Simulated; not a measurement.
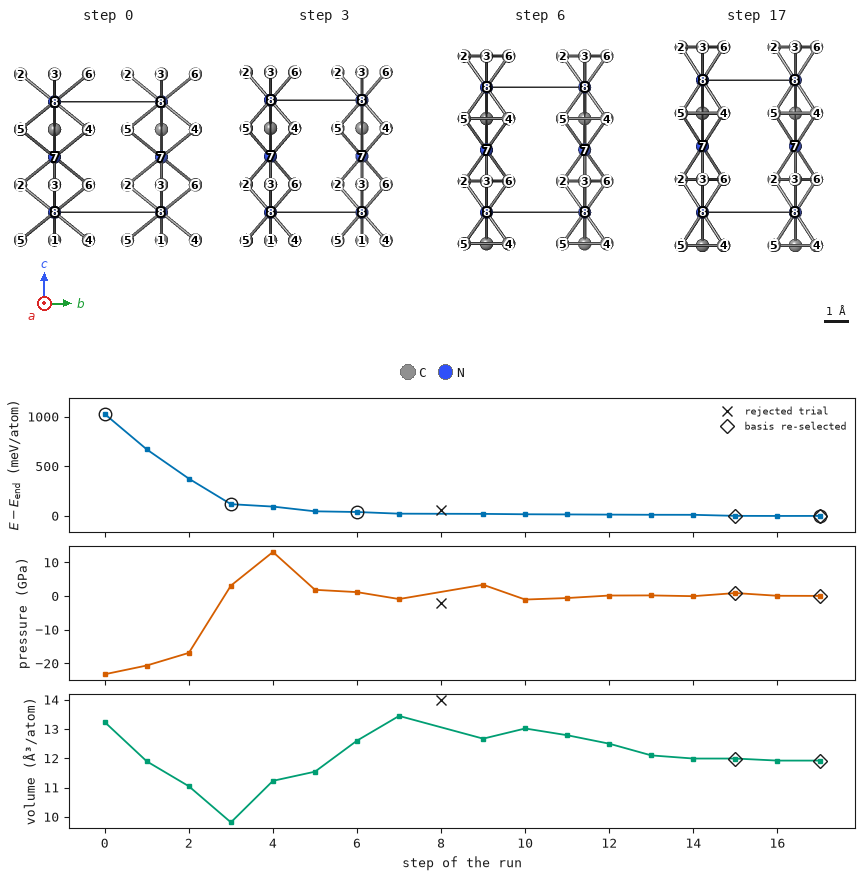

Frames of a relaxation of crystalline C₃N (a generated structure, set up in P6_3/mcm) (coarse preliminary run), marked on the history of the run. Style: ball-and-stick. Shown: the cell of the calculation, along the a axis.

Level of theory: DFT PBE, scalar-relativistic, plane waves, PAW. Settings: plane-wave cutoff 420 eV; k-point mesh 6 × 6 × 4; occupations gaussian; smearing width 0.1 eV; no spin polarisation; cell and atoms relaxed; force threshold 0.04 eV/Å; at most 70 steps.

### Describe the path.

The largest moves relative to the cell, 0.40 Å, are those of C1, C2, C3, C4, C5 and C6. C2 goes along [1 1 0]. N stays in place. The drawn cell changes as follows: a = b 5.150 → 4.470 Å (−13.2 %), c 4.611 → 5.513 Å (+19.6 %); the volume changes by −9.9 %. Near-neighbour distances that change, for instance: C1–C4 2.834 → 1.763 Å, C1–N7 2.001 → 1.713 Å. The space group stays P6_3/mcm (No. 193). The energy falls by 1027 meV per atom in 14 accepted moves (17 points after the start). Largest force component: 2.2 eV/Å at the start, 0.005 eV/Å at the end. Pressure: −23.21 GPa at the start and 0.08 GPa at the end. The line search rejected the trial step at point 8 of the run, counted from 0. The SCF was repeated twice at an unchanged geometry on a basis and grid sized afresh for the cell, which shifted the energy by 10.5 meV per atom at most. Cost: 64 s on 1 thread of Arm Neoverse V1, with other jobs on the host, peak memory 0.36 GiB. Energy changes below include the shifts from bases selected anew. From step 0 to 3: C atoms move most (0.24 Å), volume −25.9 %, energy −908 meV per atom. From step 3 to 6: C atoms move most (0.18 Å), volume +28.4 %, energy −79.1 meV per atom. From step 6 to 17: volume −5.4 %, energy −39.5 meV per atom.
